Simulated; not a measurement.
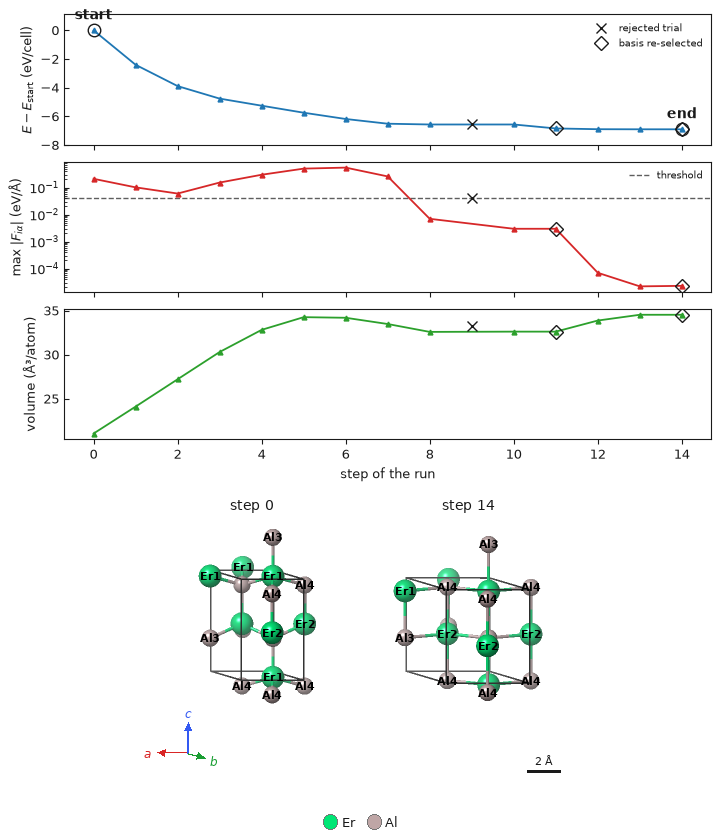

First and last geometry of a relaxation of a crystal of ErAl (a generated structure, set up in P6_3mc) (coarse preliminary run), with the history of the run. A ball-and-stick model of the cell of the calculation, seen from a free direction.

These are results of DFT PBE, scalar-relativistic, plane waves, PAW; 4f electrons in the core of a trivalent norm-conserving potential, not measurements. Set-up: plane-wave cutoff 770 eV; k-point mesh 6 × 6 × 4; occupations gaussian; smearing width 0.1 eV; no spin polarisation; cell and atoms relaxed; force threshold 0.04 eV/Å; at most 70 steps.

Did the run converge, and what did it change?

Answer. It converged. The largest moves relative to the cell, 0.34 Å, are those of Er1, Er2, Al3 and Al4. Al3 goes along +c. Largest moves by element: Al 0.34 Å, Er 0.34 Å. The drawn cell changes as follows: a = b 3.906 → 5.202 Å (+33.2 %), c 6.375 → 5.894 Å (−7.5 %); the volume changes by +64.0 %. Near-neighbour distances that change, for instance: Er1–Al3 3.921 → 2.947 Å, Er1–Al4 2.371 → 3.003 Å, Er1–Al3 (another image) 2.454 → 2.947 Å. New near contacts form, among them: Er1–Al3 (3.92 → 2.95 Å), Er2–Al4 (3.92 → 2.95 Å). Among the angles between lasting bonds that change: Er1–Al3–Er2 108.0° → 90.0°, Al3–Er1–Al4 108.0° → 90.0°, Al4–Er1–Al4 110.9° → 120.0°. The space group (tolerance 0.01 Å) goes from P6_3mc (No. 186) to P6_3/mmc (No. 194). Over 11 accepted moves (14 points after the start) the energy falls by 6.899 eV per cell of the calculation. The largest force component goes from 0.21 to under 0.0001 eV/Å. The pressure goes from 39.59 to −0.01 GPa. The line search rejected the trial step at point 9 of the run, counted from 0. The SCF was repeated twice at an unchanged geometry on a basis and grid sized afresh for the cell, which shifted the energy by 0.276 eV per cell of the calculation at most.

| step | E − E(0), meV/atom | largest force component, eV/Å | pressure, GPa | volume, Å³/atom | note |
| --- | --- | --- | --- | --- | --- |
| 0 | 0.00 | 0.2110 | 39.59 | 21.054 |  |
| 1 | -600.31 | 0.1019 | 24.00 | 24.110 |  |
| 2 | -971.75 | 0.0601 | 14.02 | 27.212 |  |
| 3 | -1189.91 | 0.1534 | 7.22 | 30.307 |  |
| 4 | -1313.43 | 0.2986 | 2.81 | 32.821 |  |
| 5 | -1435.62 | 0.5030 | -0.21 | 34.261 |  |
| 6 | -1545.02 | 0.5487 | -1.23 | 34.192 |  |
| 7 | -1627.43 | 0.2585 | -1.07 | 33.483 |  |
| 8 | -1640.88 | 0.0070 | 0.03 | 32.589 |  |
| 9 | -1637.04 | 0.0403 | -0.85 | 33.276 | rejected |
| 10 | -1640.90 | 0.0030 | -0.01 | 32.619 |  |
| 11 | -1709.86 | 0.0030 | 1.84 | 32.619 | same geometry, new basis |
| 12 | -1723.13 | 0.0001 | 0.57 | 33.878 |  |
| 13 | -1724.67 | 0.0000 | -0.01 | 34.533 |  |
| 14 | -1724.77 | 0.0000 | -0.01 | 34.533 | same geometry, new basis |

The PBE cell relaxation behind this (4 atoms in its input) took 4.1 min on one thread of Intel Xeon at 2.5 GHz (Skylake/Cascade Lake), with a peak memory of 0.47 GiB. The command was `dft run input.yaml --threads 1 --pin off --max-ram 2560MiB --backend cpu --events-out ev --progress --plain --runs-dir out`. The host was shared with other jobs. The program was a development build.
